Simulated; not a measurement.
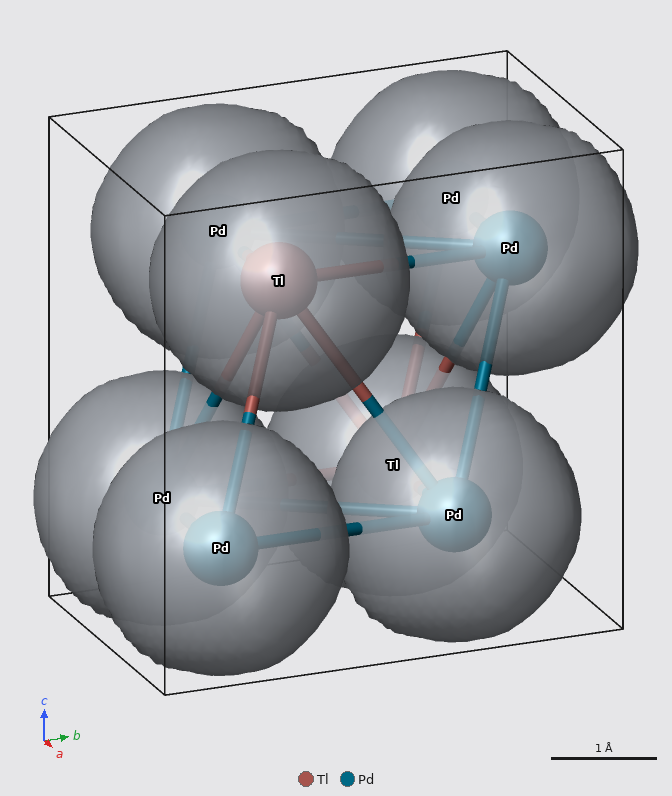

TlPd$_{3}$. Isosurface of the valence charge density (pseudo) at 0.3 e/Å³ (grey), seen slightly off an axis. Sticks mark near contacts.

Space group P6₃/mmc; started from the Ni3Sn (D0_19)_194 prototype, which need not be the ambient phase.

These are results of DFT PBE, scalar-relativistic, plane waves, PAW, not measurements.

Core electrons are frozen (PAW), and the valence fields are smoothed inside the atomic spheres.

> What does this surface tell about the bonding?

At this value the density breaks into separate islands; it holds about 90 % of the electrons treated as valence (semicore included). It bridges none of the near contacts. It is pinched off along the shortest Pd–Pd (2.85 Å), Tl–Pd (2.89 Å) and Pd–Pd (2.97 Å) contacts. On the grid the lowest density along these lines, outside the cores, is 0.25 e/Å³ (Pd–Pd, 2.85 Å), 0.25 e/Å³ (Tl–Pd, 2.89 Å) and 0.21 e/Å³ (Pd–Pd, 2.97 Å).

Cost: the PBE cell relaxation behind this (8 atoms in its input) needed 2.5 min of wall time on one thread of Arm Neoverse V1, with a peak memory of 0.58 GiB. The host was shared with other jobs. The program was a development build.
